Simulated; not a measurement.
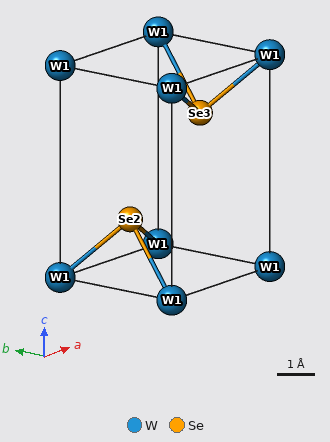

Figure 1. The structure as given in the input (ball-and-stick view of the cell of the calculation, seen at an oblique angle; atoms are numbered from 1 in the order of the input). Near neighbours in the crystal (not all of them lie inside the picture): W has 6 Se at 2.54 Å; Se has 3 W at 2.54 Å.

**Run report: WSe2, single-point calculation**

The run: single-point calculation of WSe2 (P-3m1, 3 atoms in the cell). Method and program: DFT, PBEsol, plane waves, PAW, no spin polarisation.

The structure was built on a prototype by a generator. The geometry comes from this level: r2scan-rvv10. Figures and captions count atoms from 1; the log counts them from 0 in places.

Input
```yaml
crystal:
  lattice:
    - [3.3153441817, 0.0, 0.0]
    - [-1.6576720909, 2.8711722836, 0.0]
    - [0.0, 0.0, 6.5191987047]
  atoms:
    - { symbol: W, position: [0.0, 0.0, 0.0] }
    - { symbol: Se, position: [0.3333333333, 0.6666666667, 0.2571683813] }
    - { symbol: Se, position: [0.6666666667, 0.3333333333, 0.7428316187] }
kpoints:
  mp_grid: { grid: [6, 6, 4] }
hamiltonian:
  xc: pbesol
scf:
  occupations: { method: fermi_dirac, width: 0.02 }
  n_extra_bands: 4
output:
  forces: true
  stress: true
  eigenvalues: true
  write_density: true
  write_potential: true
  elf: true
  volumetric_format: npy
```

Launched with:
```bash
dft run input.yaml --threads 4 --pin off --max-ram 3686MiB --backend cpu --events-out ev --progress --plain --runs-dir out
```

The program's output
```
scf.n_extra_bands = 4 over 23 filled bands (N_el = 46.0): the run solves 27 bands
Engine: dft, x86_64-unknown-linux-gnu
Pseudopotentials: kind: paw
Pseudopotential: W, paw, valence charge 14, recommended cutoff 420 eV (normal), W.paw
Pseudopotential: Se, paw, valence charge 16, recommended cutoff 420 eV (normal), Se.paw
Functional definition: PBEsol
  exchange = pbesol_x
  correlation = pbesol_c
Crystal: 3 atoms, lattice volume = 62.056 Å³
Basis set: ecut = 420 eV, 1257 PW (Γ), exchange–correlation on 48×48×90 points (8 copies of the dense FFT grid, shifted against one another)
Bands: 27, of which v1, the nominal top of the filled ones, is band 23 counted from 1 (22 counted from 0)
Symmetry: 12 space group operations
Space group: P-3m1 (ITA 164), of the structure as read, at distance tolerance 4.0e-5 Å
k-points: 24 of 144
Non-local potential: W, projectors of the file, l = 0: 3, l = 1: 2, l = 2: 2, l = 3: 1
Non-local potential: Se, projectors of the file, l = 0: 2, l = 1: 2, l = 2: 3, l = 3: 1
PAW form: soft (Blöchl's): semilocal exchange-correlation on the pseudo side does not see the compensation charge
PAW frozen core: W, regenerated for the run's functional, and the local potential with it (the file was generated under x = pbe(κ = 0.804, μ = 0.2195149727645171), c = pbe(β = 0.06672455060314922))
PAW frozen core: Se, regenerated for the run's functional, and the local potential with it (the file was generated under x = pbe(κ = 0.804, μ = 0.2195149727645171), c = pbe(β = 0.06672455060314922))
PAW one-centre angular grid: W, 590 points (default); XC on 64 Gauss nodes
PAW one-centre angular grid: Se, 590 points (default); XC on 64 Gauss nodes
Initial density: superposition of atomic densities (neutral atoms: chi_scale 0, normalization atom), corrected by the library's trained network
Initial wavefunctions: pseudopotential atomic-orbital guess
Functional: x = pbesol(κ = 0.804, μ = 0.12345679012345678), c = pbesol(β = 0.046)
SCF iter   1: F=—  HF=-21105.984978 eV  |F-HF|=—  |Δ(HF+E_count)|=         —  Δρ=3.83e-3  dr2=6.90e-3  ethr=1.77e-3  ⟨swp⟩=6.2  Hψ=2622  notcnv=0
preconditioner: auto → LDOS  [insulator: Δε(μ)=0.070 eV  Ē_g=8.124 eV  σ=0.020 eV  W_gap=0.61  n_scr=22 (ndim 8)  ℏωp=20.0 eV  f_vac=0.047  D(μ)=1.40/eV (n_scr^D=4)  ε∞_Penn≈7.1  β→1.0]
SCF iter   2: F=—  HF=-21105.985106 eV  |F-HF|=—  |Δ(HF+E_count)|=   1.28e-4  Δρ=1.41e-3  dr2=1.93e-3  ethr=1.50e-5  ⟨swp⟩=2.0  Hψ=1461  notcnv=0  defer=1
SCF iter   3: F=—  HF=-21105.984300 eV  |F-HF|=—  |Δ(HF+E_count)|=   8.06e-4  Δρ=4.43e-4  dr2=2.76e-4  ethr=4.20e-6  ⟨swp⟩=2.0  Hψ=1270  notcnv=0  defer=1
SCF iter   4: F=—  HF=-21105.984249 eV  |F-HF|=—  |Δ(HF+E_count)|=   5.16e-5  Δρ=1.07e-4  dr2=9.45e-6  ethr=5.99e-7  ⟨swp⟩=3.0  Hψ=1200  notcnv=0  defer=1
SCF iter   5: F=—  HF=-21105.984244 eV  |F-HF|=—  |Δ(HF+E_count)|=   4.38e-6  Δρ=2.49e-5  dr2=6.13e-7  ethr=2.06e-8  ⟨swp⟩=2.0  Hψ=1176  notcnv=0  defer=1
SCF iter   6: F=-21105.984244 eV  HF=-21105.984244 eV  |F-HF|=4.77e-9  |Δ(HF+E_count)|=   4.59e-8  Δρ=5.77e-6  dr2=2.44e-8  ethr=2.17e-10  ⟨swp⟩=10.3  Hψ=4963  notcnv=0
SCF 1 converged in 6 iterations: F = -21105.984244 eV  dr2 = 2.44e-8
  greatest PAW one-centre occupation: 1.000 electrons in one spin orbital (limit 2), on the Se atom at site 2 (counted from 0), in its partial waves of l = 2
```

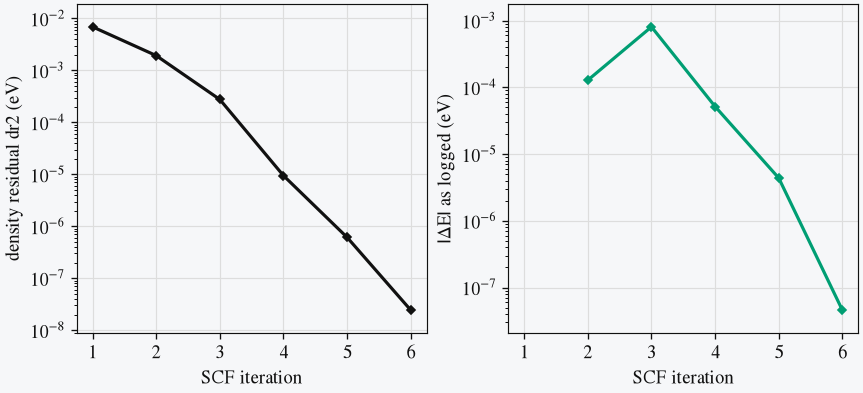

Figure 2. Convergence of the self-consistent field: density residual dr2 and size of the energy change against the SCF iteration. The residual falls at every step.

```
SCF converged after 6 iterations
Free energy (F): -21105.984244 eV
Harris-Foulkes:  -21105.984244 eV  (|F-HF|=4.77e-9)
Internal energy: -21105.982426 eV  (E = F + TS)
E sigma→0 (E₀):  -21105.983335 eV
Entropy (-TS):   -0.001818 eV (-0.606 meV/atom)
Fermi energy:    12.952159 eV
--- Per-component energies (eV) ---
  E_band       = -863.726287
  E_kinetic    = 688.320806
  E_local      = -5774.964595  (includes V_loc(G=0)·N_el)
  E_nonlocal   = -1180.341257
  E_hartree    = 2765.824437
  E_xc         = -472.103578
  E_vxc        = -435.143469  (∫ρ·V_xc dr)
  E_paw        = -12172.678033  (= ΣΔE_a)
  E_vpaw       = 306.748145  (= ΣTr[D̂ρ^β])
  E_aug_tail   = -0.001250  (compensation charges beyond the density's cutoff)
  E_ewald      = -4962.277648
  E_core_change = 2.238693  (= ΣΔE_core)
  E_smearing   = -0.001818  (= −TS)
  E_closure    = -0.000000  (closes the sum)
  Σ components = -21105.984244   (vs F -21105.984244, Δ=0.00e0)
--- Forces (eV/Å), atoms counted from 1 ---
  atom   1  W      0.00000000    -0.00000000     0.00000000
  atom   2  Se     0.00000000     0.00000000     0.05153370
  atom   3  Se    -0.00000000    -0.00000000    -0.05153370
  max |Σ_I F_I| component: 5.26e-31 eV/Å
--- Stress (GPa, compression-positive) ---
       -2.809046       0.000000      -0.000000
        0.000000      -2.809046       0.000000
       -0.000000       0.000000       0.875369
  P = ⅓ Tr σ = -1.5809 GPa (-15.809 kbar)
--- Band table (eV; the first three rows and the last of 24) ---
  k-point 0: bands = ["-61.7864", "-35.4206", "-35.4206", "-35.4200", "-35.4200", "-35.3954", "-35.3954", "-35.3953", "-35.3953", "-35.3829", "-35.3823", "-25.9848", "-25.9848", "-25.9809", "-2.6717", "-1.1983", "5.4563", "9.3706", "9.3706", "11.1155", "11.3971", "12.2011", "12.2011", "13.0839", "13.0839", "16.3011", "16.3011"]
  k-point 1: bands = ["-61.7864", "-35.4206", "-35.4206", "-35.4200", "-35.4200", "-35.3954", "-35.3954", "-35.3952", "-35.3952", "-35.3828", "-35.3824", "-25.9847", "-25.9847", "-25.9808", "-2.5688", "-1.3773", "5.8902", "9.3798", "9.3798", "9.7203", "12.1971", "12.1971", "12.2505", "13.0191", "13.0191", "16.4321", "16.4321"]
  k-point 2: bands = ["-61.7864", "-35.4206", "-35.4206", "-35.4200", "-35.4200", "-35.3954", "-35.3954", "-35.3952", "-35.3952", "-35.3826", "-35.3825", "-25.9848", "-25.9848", "-25.9809", "-2.4294", "-1.5886", "6.5079", "8.7180", "9.3891", "9.3891", "12.1931", "12.1931", "12.5303", "12.9573", "12.9573", "16.5639", "16.5639"]
  k-point 23: bands = ["-61.7760", "-35.4191", "-35.4178", "-35.4178", "-35.4177", "-35.3968", "-35.3967", "-35.3967", "-35.3955", "-35.3804", "-35.3804", "-26.1352", "-26.1352", "-25.9299", "-0.3126", "-0.3126", "7.0561", "7.2105", "7.2105", "8.6203", "8.9958", "8.9958", "13.1220", "13.1220", "13.6935", "16.8391", "16.8391"]
```

File rho_z.tsv
```
# z_ang	rho[e/angstrom^3]
# format = dft-planar-average/11
# lattice	3.315344182	0.000000000	0.000000000
# lattice	-1.657672091	2.871172284	0.000000000
# lattice	0.000000000	0.000000000	6.519198705
# sites	3
# site	74	0.000000000	0.000000000	0.000000000
# site	34	-0.000000000	1.914114856	1.676531778
# site	34	1.657672091	0.957057428	4.842666926
0.000000	1.114343e0
0.144871	1.092679e0
0.289742	1.010033e0
0.434613	8.551951e-1
0.579484	6.712345e-1
0.724355	5.266900e-1
0.869226	4.580966e-1
1.014098	4.780591e-1
1.158969	6.169272e-1
1.303840	9.464816e-1
1.448711	1.485880e0
1.593582	1.979873e0
1.738453	2.005686e0
1.883324	1.523137e0
2.028195	9.350573e-1
2.173066	5.362207e-1
2.317937	3.277979e-1
2.462808	2.208656e-1
2.607679	1.559999e-1
2.752551	1.092480e-1
2.897422	7.775186e-2
3.042293	5.866828e-2
3.187164	4.979598e-2
3.332035	4.979598e-2
3.476906	5.866828e-2
3.621777	7.775186e-2
3.766648	1.092480e-1
3.911519	1.559999e-1
4.056390	2.208656e-1
4.201261	3.277979e-1
4.346132	5.362207e-1
4.491004	9.350573e-1
4.635875	1.523137e0
4.780746	2.005686e0
4.925617	1.979873e0
5.070488	1.485880e0
5.215359	9.464816e-1
5.360230	6.169272e-1
5.505101	4.780591e-1
5.649972	4.580966e-1
5.794843	5.266900e-1
5.939714	6.712345e-1
6.084585	8.551951e-1
6.229457	1.010033e0
6.374328	1.092679e0
```

File v_z.tsv
```
# z_ang	v_es[eV]	v_tot[eV]
# format = dft-planar-average/11
# xc	pbesol
# density_cutoff_ev	1680
# datasets	W=:simpson_from_first_knot:soft:shift=-887417	Se=:simpson_from_first_knot:soft:shift=-935943
# lattice	3.315344182	0.000000000	0.000000000
# lattice	-1.657672091	2.871172284	0.000000000
# lattice	0.000000000	0.000000000	6.519198705
# sites	3
# site	74	0.000000000	0.000000000	0.000000000
# site	34	-0.000000000	1.914114856	1.676531778
# site	34	1.657672091	0.957057428	4.842666926
0.000000	-3.909611e0	-1.832057e1
0.144871	-3.381185e0	-1.766989e1
0.289742	-1.865535e0	-1.579327e1
0.434613	3.838446e-1	-1.300003e1
0.579484	2.969094e0	-9.817475e0
0.724355	5.175131e0	-7.128436e0
0.869226	6.357799e0	-5.681086e0
1.014098	6.715980e0	-5.273475e0
1.158969	6.864100e0	-5.252275e0
1.303840	7.070593e0	-5.266334e0
1.448711	7.272702e0	-5.248978e0
1.593582	7.447167e0	-5.108180e0
1.738453	7.628576e0	-4.736402e0
1.883324	7.878051e0	-4.055542e0
2.028195	8.284366e0	-3.014066e0
2.173066	8.977382e0	-1.562253e0
2.317937	1.018384e1	4.483275e-1
2.462808	1.198488e1	3.076720e0
2.607679	1.388709e1	5.813992e0
2.752551	1.519260e1	7.885568e0
2.897422	1.591969e1	9.240900e0
3.042293	1.633856e1	1.011996e1
3.187164	1.652989e1	1.055538e1
3.332035	1.652989e1	1.055538e1
3.476906	1.633856e1	1.011996e1
3.621777	1.591969e1	9.240900e0
3.766648	1.519260e1	7.885568e0
3.911519	1.388709e1	5.813992e0
4.056390	1.198488e1	3.076720e0
4.201261	1.018384e1	4.483275e-1
4.346132	8.977382e0	-1.562253e0
4.491004	8.284366e0	-3.014066e0
4.635875	7.878051e0	-4.055542e0
4.780746	7.628576e0	-4.736402e0
4.925617	7.447167e0	-5.108180e0
5.070488	7.272702e0	-5.248978e0
5.215359	7.070593e0	-5.266334e0
5.360230	6.864100e0	-5.252275e0
5.505101	6.715980e0	-5.273475e0
5.649972	6.357799e0	-5.681086e0
5.794843	5.175131e0	-7.128436e0
5.939714	2.969094e0	-9.817475e0
6.084585	3.838446e-1	-1.300003e1
6.229457	-1.865535e0	-1.579327e1
6.374328	-3.381185e0	-1.766989e1
```

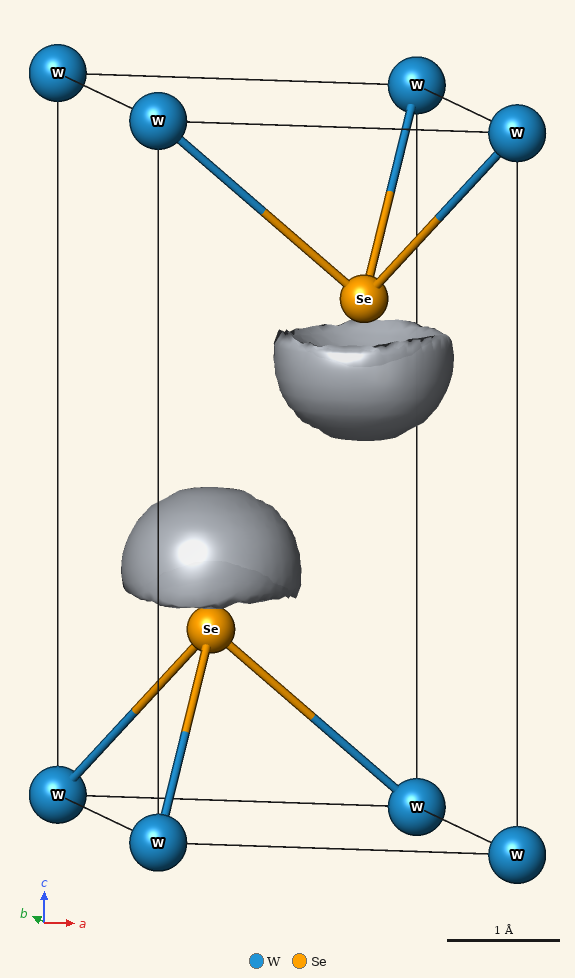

Figure 3. Isosurface of the ELF at 0.8 (grey), seen slightly off an axis. Only the valence region is drawn (cores and ρ < 0.01 e/Å³ removed). Sticks mark near contacts. The outline is the cell set on symmetry axes. Values along some short contacts: W–Se (2.54 Å): the ELF is about 0.45 at the midpoint. The fields are those of the smooth PAW valence density.

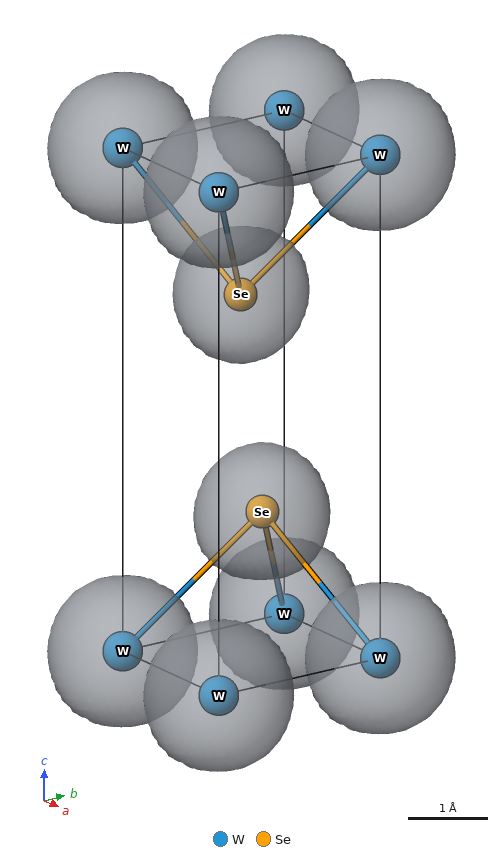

Figure 4. Isosurface of the valence electron density at 0.8 e/Å³ (grey), seen slightly off an axis. Sticks mark near contacts. The outline is the cell set on symmetry axes. At this value the density breaks into separate islands; it holds about 70 % of the electrons treated as valence (semicore included). It is pinched off along the W–Se (2.54 Å) contacts. On the grid the lowest density along these lines, outside the cores, is 0.51 e/Å³ (W–Se, 2.54 Å).

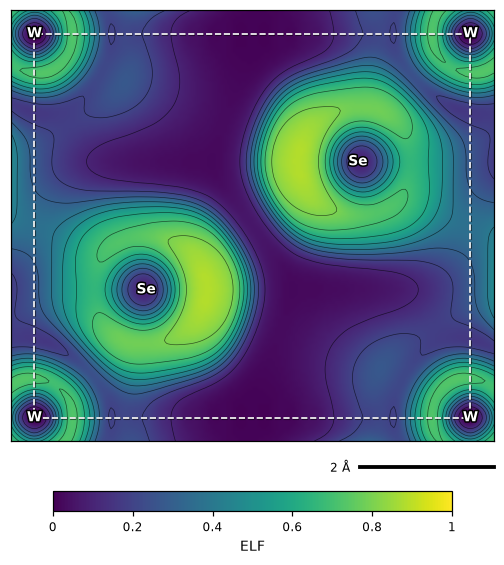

Figure 5. Electron localisation function on the (110) plane of the conventional cell. Atoms in the plane: W and Se. W–Se (2.54 Å): the ELF is about 0.45 at the midpoint. The strong features right at W lie inside the PAW spheres (semicore, d or f shells) and say nothing about bonding.

Summary

| quantity | value |
| --- | --- |
| outcome | converged |
| space group (tolerance 0.01 Å) | P-3m1 (164) |
| electrons treated | 46 |
| free energy | −21105.9842 eV |
| Fermi energy | 12.952 eV |
| band gap | none (metallic) |
| pressure | −1.58 GPa |
| largest force (length of the vector) | 0.052 eV/Å |
| hardware | 4 threads of an x86-64 CPU, shared host |
| wall time | 4.1 s (CPU time 6.3 s) |
| peak memory | 0.41 GiB |

Spin–orbit coupling is left out, which matters for W.
